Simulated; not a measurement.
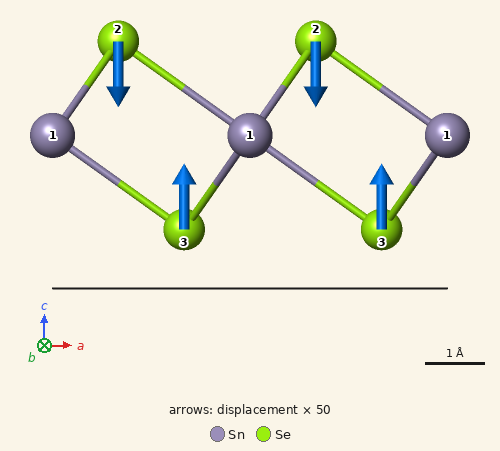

This is a relaxation of a slab of composition SnSe₂. The starting structure is drawn; blue arrows show the displacements (the part carried along by the change of the cell is left out), magnified 50 times.

The picture is a ball-and-stick view of the 2 × 2 repeat of the cell, outlined in the plane, without the vacuum, seen along the b axis.

Level of theory: DFT, r2SCAN, plane waves, PAW.

Input file:
```yaml
crystal:
  lattice:
    - [3.866223067, 0.0, 0.0]
    - [-1.9331115335, 3.3482473927, 0.0]
    - [0.0, 0.0, 30.0650267632]
  atoms:
    - { symbol: Sn, position: [0.0, 0.0, 0.2993511388] }
    - { symbol: Se, position: [0.3333333333, 0.6666666667, 0.3524377658] }
    - { symbol: Se, position: [0.6666666667, 0.3333333333, 0.2462645118] }
  periodic: [true, true, false]
kpoints:
  mp_grid: { grid: [12, 12, 1] }
hamiltonian:
  xc: r2scan
scf:
  occupations: { method: fermi_dirac, width: 0.02 }
relax:
  f_tol: 0.005
  cell: {}
```

Which element moves most?

Answer. Selenium: up to 0.022 Å, against 0.000 Å for tin.

Describe the change and its energy.

Answer. The largest moves, 0.022 Å, are those of Se2 and Se3. Se3 goes along the normal (+c). Sn stays in place. In the plane the drawn cell goes a 7.732 → 7.670 Å (−0.8 %), b 7.732 → 7.670 Å (−0.8 %). Among the contacts that change: Sn1–Se2 2.744 → 2.716 Å. Over 3 accepted moves (5 points after the start) the energy falls by 14.6 meV per cell of the calculation. The largest force component goes from 0.31 to 0.00041 eV/Å. The line search rejected the trial step at point 1 of the run, counted from 0. The SCF was repeated once at an unchanged geometry on a basis and grid sized afresh for the cell, which shifted the energy by less than 0.05 meV per cell of the calculation at most. Cost: 46 s on 1 × NVIDIA H100 80GB HBM3 with 2 threads of AMD EPYC 7R13 Processor (Zen 3) (shared host), peak memory 1.3 GiB.
